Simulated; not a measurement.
## AlGa2N2: a changed input and its effect

System: AlGa2N2 (I4/mmm, 5 atoms in the cell).
Method of the first run: DFT PBE, scalar-relativistic, plane waves, PAW, no spin polarisation.

The structure was made by a generator, so it may or may not be a known phase. Text and figures count atoms from 1; the logs count them from 0 in places.

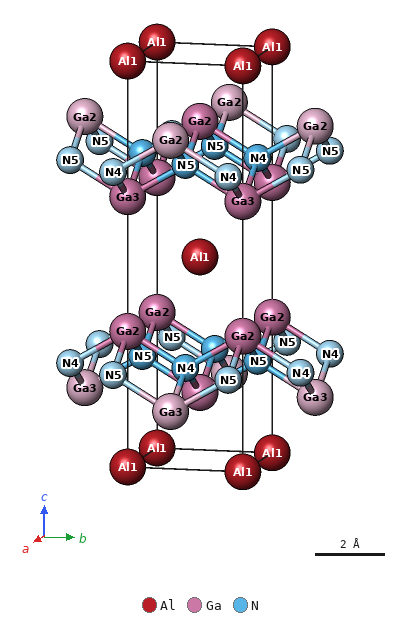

Figure 1. The structure (ball-and-stick view of the cell 2 times as large as that of the calculation, set on its symmetry axes, seen slightly off an axis; neighbours outside the cell are drawn fainter; atoms are numbered from 1 in the order of the input). An atom can appear more than once, as a periodic image.

### Input file, the first run
```yaml
crystal:
  lattice:
    - [-1.72830153, 1.72830153, 5.98430018]
    - [1.72830153, -1.72830153, 5.98430018]
    - [1.72830153, 1.72830153, -5.98430018]
  atoms:
    - { symbol: Al, position: [0.0, 0.0, 0.0] }
    - { symbol: Ga, position: [0.33397138, 0.33397138, 0.0] }
    - { symbol: Ga, position: [0.66602862, 0.66602862, 0.0] }
    - { symbol: "N", position: [0.75, 0.25, 0.5] }
    - { symbol: "N", position: [0.25, 0.75, 0.5] }
basis:
  ecutwfc: 420
kpoints:
  mp_grid: { grid: [8, 8, 8] }
hamiltonian:
  xc: pbe
scf:
  occupations: { method: gaussian, width: 0.1 }
  lower_state_search: "off"
output:
  forces: true
  stress: true
  eigenvalues: true
```

Command:
```bash
dft run input.yaml --threads 1 --pin off --max-ram 2560MiB --backend cpu --events-out ev --progress --plain --runs-dir out
```

Hardware: 1 thread of Intel Xeon @ 2.50GHz (Skylake/Cascade Lake), 189 GiB of memory available, shared host.

### Output, shortened to warnings, some set-up lines, iterations and results (the first run)
```
Basis set: ecut = 420 eV, 1403 PW (Γ), FFT grids on a1+a3, a2+a3, a3, exchange–correlation on 48×48×90 points (8 copies of the dense FFT grid, shifted against one another)
Symmetry: 16 space group operations
k-points: 59 of 512
Initial density: superposition of atomic densities (neutral atoms: chi_scale 0, normalization atom), corrected by the library's trained network
[...]
SCF iter   1: F=—  HF=-8867.437625 eV  |F-HF|=—  |Δ(HF+E_count)|=         —  Δρ=5.17e-3  dr2=4.48e-2  ethr=1.77e-3  ⟨swp⟩=5.6  Hψ=6251  notcnv=0
SCF iter   2: F=—  HF=-8867.434434 eV  |F-HF|=—  |Δ(HF+E_count)|=   3.19e-3  Δρ=2.60e-3  dr2=1.40e-2  ethr=1.15e-4  ⟨swp⟩=1.0  Hψ=1947  notcnv=0
SCF iter   3: F=—  HF=-8867.432403 eV  |F-HF|=—  |Δ(HF+E_count)|=   2.03e-3  Δρ=6.72e-4  dr2=5.29e-4  ethr=3.58e-5  ⟨swp⟩=1.2  Hψ=1445  notcnv=0
SCF iter   4: F=—  HF=-8867.432324 eV  |F-HF|=—  |Δ(HF+E_count)|=   7.88e-5  Δρ=1.53e-4  dr2=1.37e-5  ethr=1.36e-6  ⟨swp⟩=2.2  Hψ=1944  notcnv=0
SCF iter   5: F=—  HF=-8867.432347 eV  |F-HF|=—  |Δ(HF+E_count)|=   2.30e-5  Δρ=9.88e-5  dr2=4.72e-6  ethr=3.51e-8  ⟨swp⟩=2.0  Hψ=2590  notcnv=0
SCF iter   6: F=—  HF=-8867.432342 eV  |F-HF|=—  |Δ(HF+E_count)|=   5.31e-6  Δρ=3.20e-5  dr2=6.44e-7  ethr=1.21e-8  ⟨swp⟩=2.0  Hψ=2489  notcnv=0
SCF iter   7: F=-8867.432342 eV  HF=-8867.432342 eV  |F-HF|=1.09e-8  |Δ(HF+E_count)|=   4.15e-7  Δρ=5.60e-6  dr2=2.79e-8  ethr=2.56e-10  ⟨swp⟩=7.1  Hψ=6375  notcnv=0
SCF 1 converged in 7 iterations: F = -8867.432342 eV  dr2 = 2.79e-8
SCF converged after 7 iterations
Free energy (F): -8867.432342 eV
Harris-Foulkes:  -8867.432342 eV  (|F-HF|=1.09e-8)
Internal energy: -8867.413750 eV  (E = F + TS)
E sigma→0 (E₀):  -8867.423046 eV
Entropy (-TS):   -0.018592 eV (-3.718 meV/atom)
Fermi energy:    8.421329 eV
--- Per-component energies (eV) ---
  E_band       = -79.154362
  E_kinetic    = 509.606255
  E_local      = -5513.707968  (includes V_loc(G=0)·N_el)
  E_nonlocal   = 960.816734
  E_hartree    = 2565.776454
  E_xc         = -294.276249
  E_vxc        = -293.035872  (∫ρ·V_xc dr)
  E_paw        = -4705.028204  (= ΣΔE_a)
  E_vpaw       = -874.390953  (= ΣTr[D̂ρ^β])
  E_aug_tail   = 0.000013  (compensation charges beyond the density's cutoff)
  E_ewald      = -2390.600786
  E_smearing   = -0.018592  (= −TS)
  E_closure    = -0.000000  (closes the sum)
  Σ components = -8867.432342   (vs F -8867.432342, Δ=0.00e0)
--- Forces (eV/Å), atoms counted from 1 ---
  atom   1  Al    -0.00000000     0.00000000     0.00000000
  atom   2  Ga     0.00000000     0.00000000    -0.05552522
  atom   3  Ga     0.00000000    -0.00000000     0.05552522
  atom   4  N     -0.00000000    -0.00000000     0.00000000
  atom   5  N      0.00000000    -0.00000000     0.00000000
  max |Σ_I F_I| component: 5.64e-18 eV/Å
--- Stress (GPa, compression-positive) ---
       12.660047       0.000000       0.000000
        0.000000      12.660047       0.000000
        0.000000       0.000000      -1.239233
  P = ⅓ Tr σ = 8.0270 GPa (80.270 kbar)
```

For the second run the input was changed thus:
```diff
-    - { symbol: "N", position: [0.75, 0.25, 0.5] }
-    - { symbol: "N", position: [0.25, 0.75, 0.5] }
+    - { symbol: "N", position: [0.75, 0.25, 0.5], spin: 1.0 }
+    - { symbol: "N", position: [0.25, 0.75, 0.5], spin: 1.0 }
+  populations: true
+magnetization:
+  spin_polarized: true
```

Predict how the results change.

The energy is the same within 0.01 meV per atom. With spin allowed, the absolute moment of the cell comes to 0.00 μB. The SCF takes 21 iterations against 7. On the same kind of shared host the second run took about 4.9 times as long. The two runs start from different initial densities, which also moves the count.

### Output, shortened to warnings, some set-up lines, iterations and results (the second run)
```
WARN: the starting moments were not kept: the SCF closed with an absolute magnetisation of 3.2e-6 μB, where they sum to 2 μB in size (2 sites). That is at most 0.1 of that sum. Measured as dr2_m measures the in/out step, that magnetisation stands 1.7e-12 eV from none, at or under the dr2_threshold of 1.0e-7 eV: it is no larger than a step whose dr2_m would equal this threshold. The system may …
Basis set: ecut = 420 eV, 1403 PW (Γ), FFT grids on a1+a3, a2+a3, a3, exchange–correlation on 48×48×90 points (8 copies of the dense FFT grid, shifted against one another)
Symmetry: 16 space group operations
k-points: 59 of 512
Initial density: superposition of atomic densities (chi_scale 0.1, normalization cell, long waves kept (reshape's long-wave potential 0.53 eV rms))
[...]
SCF iter   1: F=—  HF=-8867.532338 eV  |F-HF|=—  |Δ(HF+E_count)|=         —  Δρ=3.67e-2 (↑2.78e-2 ↓3.67e-2)  dr2=1.38e0  dr2_m=1.92e-1  M=1.001 μB ∫|m|=1.105 μB  β_m=0.30  …
SCF iter   2: F=—  HF=-8867.415933 eV  |F-HF|=—  |Δ(HF+E_count)|=   1.16e-1  Δρ=2.42e-2 (↑2.22e-2 ↓2.42e-2)  dr2=5.94e-1  dr2_m=1.56e-1  M=0.877 μB ∫|m|=0.956 μB  β_m=0.30  …
SCF iter   3: F=—  HF=-8867.391693 eV  |F-HF|=—  |Δ(HF+E_count)|=   2.42e-2  Δρ=1.77e-2 (↑1.77e-2 ↓1.71e-2)  dr2=3.76e-1  dr2_m=1.14e-1  M=0.782 μB ∫|m|=0.851 μB  β_m=0.30  …
SCF iter   4: F=—  HF=-8867.340211 eV  |F-HF|=—  |Δ(HF+E_count)|=   5.15e-2  Δρ=1.19e-2 (↑1.14e-2 ↓1.19e-2)  dr2=3.13e-2  dr2_m=8.08e-2  M=0.705 μB ∫|m|=0.767 μB  β_m=0.30  …
SCF iter   5: F=—  HF=-8867.365137 eV  |F-HF|=—  |Δ(HF+E_count)|=   2.49e-2  Δρ=1.04e-2 (↑9.46e-3 ↓1.04e-2)  dr2=1.48e-2  dr2_m=5.94e-2  M=0.636 μB ∫|m|=0.692 μB  β_m=0.30  …
[... 12 lines ...]
SCF iter  18: F=-8867.432342 eV  HF=-8867.432342 eV  |F-HF|=1.71e-8  |Δ(HF+E_count)|=   7.25e-7  Δρ=3.58e-6 (↑3.40e-6 ↓3.58e-6)  dr2=2.43e-9  dr2_m=7.47e-9  M=0.001 μB …
SCF iter  19: F=-8867.432342 eV  HF=-8867.432342 eV  |F-HF|=2.42e-10  |Δ(HF+E_count)|=   3.44e-8  Δρ=1.06e-6 (↑1.06e-6 ↓9.84e-7)  dr2=1.21e-9  dr2_m=5.77e-10  M=0.000 μB …
SCF iter  20: F=-8867.432342 eV  HF=-8867.432342 eV  |F-HF|=3.64e-12  |Δ(HF+E_count)|=   2.58e-9  Δρ=3.91e-7 (↑1.99e-7 ↓3.91e-7)  dr2=6.96e-11  dr2_m=4.95e-11  M=0.000 μB …
SCF iter  21: F=-8867.432342 eV  HF=-8867.432342 eV  |F-HF|=3.64e-12  |Δ(HF+E_count)|=  1.67e-10  Δρ=3.26e-8 (↑3.26e-8 ↓3.25e-8)  dr2=2.74e-12  dr2_m=3.64e-13  M=0.000 μB …
SCF 1 converged in 21 iterations: F = -8867.432342 eV  dr2 = 2.74e-12
SCF converged after 21 iterations
Magnetization: 0.0000 μB (19.5000 up, 19.5000 down)
Absolute magnetization: 0.0000 μB (∫|ρ↑−ρ↓|, with the PAW one-centre terms)
Spin contamination: 0.0000 ħ² per cell (⟨S²⟩ above its minimum at these occupations)
Per-site moments (μB) at R_I (Å): [(6.132357064782316e-7, 1.2993906351837246), (2.1885071031523896e-8, 0.8246999708734823), (2.1885071131211478e-8, 0.8246999708734825), (7.83223120793938e-7, 0.8246999708734823), (7.832231209035806e-7, 0.8246999708734823)]
Free energy (F): -8867.432342 eV
Harris-Foulkes:  -8867.432342 eV  (|F-HF|=3.64e-12)
Internal energy: -8867.413750 eV  (E = F + TS)
E sigma→0 (E₀):  -8867.423046 eV
Entropy (-TS):   -0.018593 eV (-3.719 meV/atom)
Fermi energy:    8.421312 eV
--- Per-component energies (eV) ---
  E_band       = -79.158610
  E_kinetic    = 509.606150
  E_local      = -5513.709939  (includes V_loc(G=0)·N_el)
  E_nonlocal   = 960.818006
  E_hartree    = 2565.778365
  E_xc         = -294.276235
  E_vxc        = -293.035843  (∫ρ·V_xc dr)
  E_paw        = -4705.029323  (= ΣΔE_a)
  E_vpaw       = -874.393769  (= ΣTr[D̂ρ^β])
  E_aug_tail   = 0.000013  (compensation charges beyond the density's cutoff)
  E_ewald      = -2390.600786
  E_smearing   = -0.018593  (= −TS)
  E_closure    = 0.000000  (closes the sum)
  Σ components = -8867.432342   (vs F -8867.432342, Δ=0.00e0)
--- Forces (eV/Å), atoms counted from 1 ---
  atom   1  Al     0.00000000     0.00000000     0.00000000
  atom   2  Ga     0.00000000     0.00000000    -0.05549044
  atom   3  Ga    -0.00000000     0.00000000     0.05549044
  atom   4  N      0.00000000     0.00000000     0.00000000
  atom   5  N      0.00000000    -0.00000000     0.00000000
  max |Σ_I F_I| component: 2.08e-17 eV/Å
--- Stress (GPa, compression-positive) ---
       12.660125       0.000000       0.000000
        0.000000      12.660125      -0.000000
        0.000000       0.000000      -1.239034
  P = ⅓ Tr σ = 8.0271 GPa (80.271 kbar)
--- Löwdin populations: 5 sites ---
  site symbol       q [e]    m [muB]
     0     Al      2.7308     0.0000
     1     Ga     12.5216    -0.0000
     2     Ga     12.5216    -0.0000
     3      N      5.5559     0.0000
     4      N      5.5559     0.0000
  spilling = 0.002926 (of n_electrons = 39.000000)
```

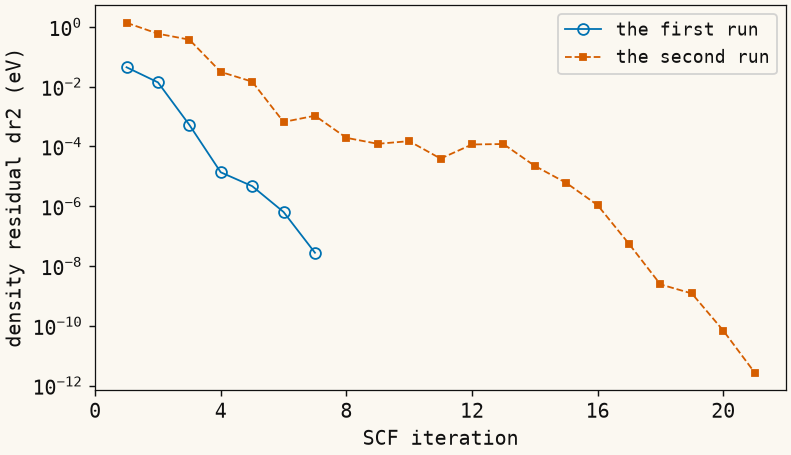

Figure 2. Convergence of the two runs: density residual dr2 against the SCF iteration. The first run takes 7 iterations in all, and the second run takes 21.

### The two runs side by side

```tsv
quantity	the first run	the second run
outcome	converged	converged
free energy per atom (eV)	−1773.4865	−1773.4865
energy per atom, smearing taken to zero (eV)	−1773.4846	−1773.4846
gap on the mesh (eV)	0.00	0.00
pressure (GPa)	8.03	8.03
largest force (eV/Å)	0.056	0.055
SCF iterations	7	21
irreducible k-points	59	59
plane waves at Γ	1403	1403
net moment of the cell (μB)	–	0.00
absolute moment of the cell (μB)	–	0.00
wall time (shared host)	11 s	53 s
```

For the first run: The cell holds an odd number of electrons but the run has no spin polarisation. For the second run: Warnings: starting moments were lost or changed.
